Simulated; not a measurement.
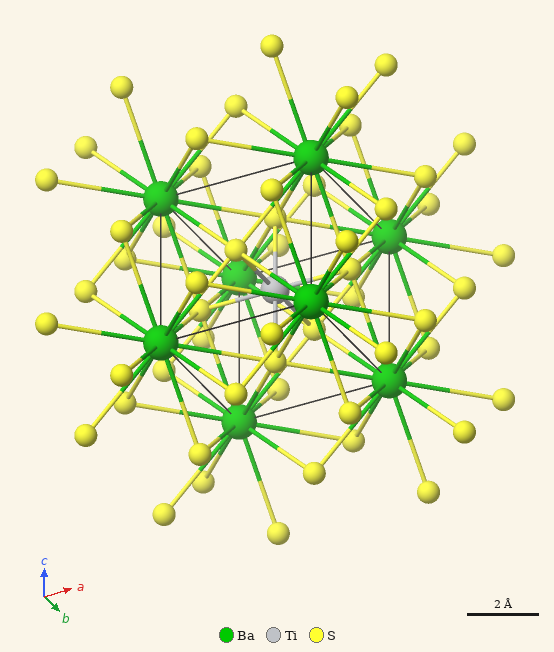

The starting point is solid BaTiS$_{3}$ (built on the cubic perovskite type) at its r2SCAN-relaxed geometry. The picture is a ball-and-stick view of the cell of the calculation, seen from a free direction.

All numbers below come from DFT, HSE06, plane waves, PAW. (plane-wave cutoff 420 eV; k-point mesh 4 × 4 × 4; occupations fermi dirac; smearing width 0.02 eV; no spin polarisation)

Now this is done to it. The cell is strained by +2.5 % along a and none across it (volume +2.5 %). The atoms were relaxed with r2SCAN under that strain, and this is a single point on that geometry.

Predict the response.

Answer. It costs 8.6 meV per atom. Pressure: −0.9 GPa before, −2.7 GPa after. The principal stresses (compression positive) are −3.9 GPa along a and −2.1 GPa across it. All forces vanish by symmetry. Among the bonded contacts that change: S–Ti 2.410 → 2.410 to 2.470 Å, Ba–S 3.408 → 3.408 to 3.450 Å. The space group (tolerance 0.01 Å) goes from Pm-3m (No. 221) to P4/mmm (No. 123).

The changed structure in the same view:

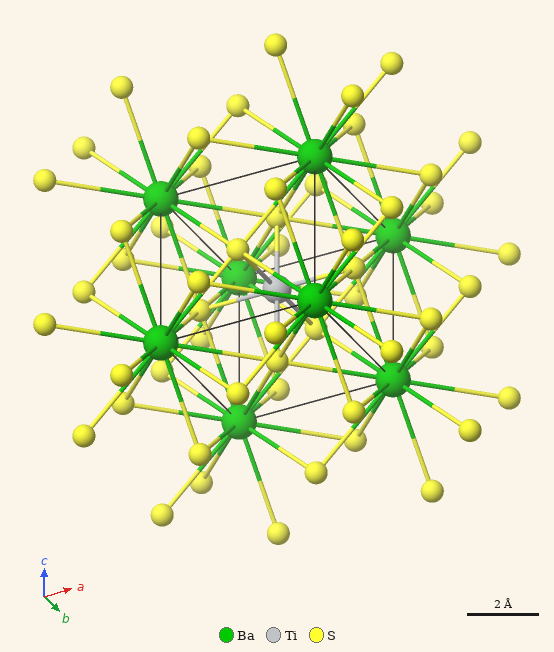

Cost: of two timed runs behind this (HSE06 single point; inputs of 5 atoms), the shorter took 2.6 min of wall time and the longer 3.6 min, on 2 threads (processor not recorded). The program was a development build.
